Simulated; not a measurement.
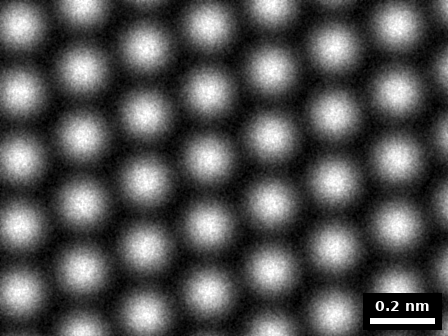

Z-contrast image of Co (Fm-3m, No. 225). The image is simulated as a sum over atoms of Z^1.6, blurred by a 1.04 Å probe (no channelling). The display is stretched by a gamma of 0.8; percentages refer to the linear signal. Shot noise was added. Structure: the geometry relaxed with the program, DFT, PBEsol, plane waves (420 eV) with PAW, scalar-relativistic; the starting structure was generated, so it need not be a known form of this composition.

```
Co
1.0
     3.40637    0.00000    0.00000
     0.00000    3.40637    0.00000
     0.00000    0.00000    3.40637
Co
4
Direct
  0.00000 0.00000 0.00000
  0.00000 0.50000 0.50000
  0.50000 0.00000 0.50000
  0.50000 0.50000 0.00000
```

Question: Which beam direction gives this image, [110], [210], [221] or [001]? (Directions equivalent by symmetry count as one.)

Answer: [110]. The projected cells are 2.09 × 2.09 Å, 109° for [110]; 0.76 × 1.70 Å, 90° for [210]; 0.80 × 1.27 Å, 108° for [221]; 1.70 × 1.70 Å, 90° for [001], and the image repeats as the [110] one does.

Run time: the PBEsol relaxation behind this (2 atoms in its input) took 19 s of wall time on 2 threads of Arm Neoverse V2. Command: `dft run input.yaml --threads 2 --pin off --max-ram 5120MiB --backend cpu --events-out ev --progress --plain --runs-dir out`. The host was shared, and the program was a development build.
